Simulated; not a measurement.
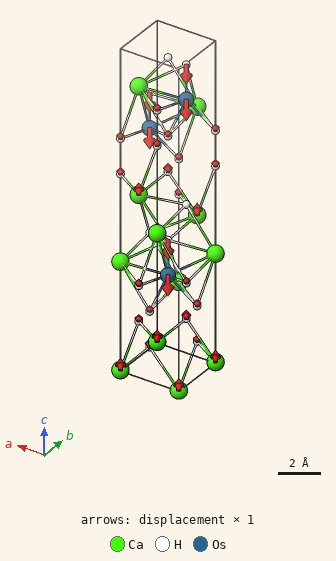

This is a relaxation of crystalline Ca2H6Os (built on the Yb2Ge6Pd-38 type type). The starting structure is drawn; red arrows show the displacements (the part carried along by the change of the cell is left out), at their true length.

A ball-and-stick model of the conventional cell (2 times the calculation's cell), seen from a free direction. Lengths and directions refer to the drawn axes.

The calculation used an electronic-structure code, DFT, PBEsol, plane waves, PAW. Settings: plane-wave cutoff 420 eV; k-point mesh 6 × 8 × 8; occupations fermi dirac; smearing width 0.03 eV; no spin polarisation; cell and atoms relaxed; force threshold 0.01 eV/Å; at most 120 steps.

### What happened in the run?

The largest move relative to the cell is that of the Os atom, 1.20 Å along −c. By element the largest moves are Os 1.20 Å, H 1.12 Å, Ca 0.70 Å. The volume changes by −5.3 %, with a 3.350 → 3.338 Å (−0.4 %), b 3.138 → 3.544 Å (+12.9 %), c 17.973 → 15.124 Å (−15.9 %). Near-neighbour distances that change, for instance: H–Os 3.552 → 1.965 Å, H–Os 3.586 → 2.032 Å, Ca–H 2.581 → 3.849 Å, Ca–Os 2.495 → 3.166 Å. New near contacts form, among them: H–Os (3.55 → 1.97 Å), H–Os (3.59 → 2.03 Å). Bond angles that change, for instance: H–Os–H 124.6° → 69.4°, H–Os–H 128.1° → 73.7°, H–Os–H 103.7° → 147.4°. The space group stays Amm2 (No. 38). After 19 accepted moves (21 points after the start) the energy has fallen by 706 meV per atom. Largest force component: 5.1 eV/Å at the start, 0.0024 eV/Å at the end. Pressure: 6.20 GPa at the start and 0.00 GPa at the end. The SCF was repeated twice at an unchanged geometry on a basis and grid sized afresh for the cell, which shifted the energy by 0.9 meV per atom at most.

Run time: the PBEsol relaxation behind this (9 atoms in its input) took 83 s of wall time on 4 threads of Arm Neoverse V2, with a peak memory of 0.49 GiB. Command: `dft run input.yaml --threads 4 --pin off --max-ram 4608MiB --backend cpu --events-out ev --progress --plain --runs-dir out`. The host was shared with other jobs. The program was a development build.
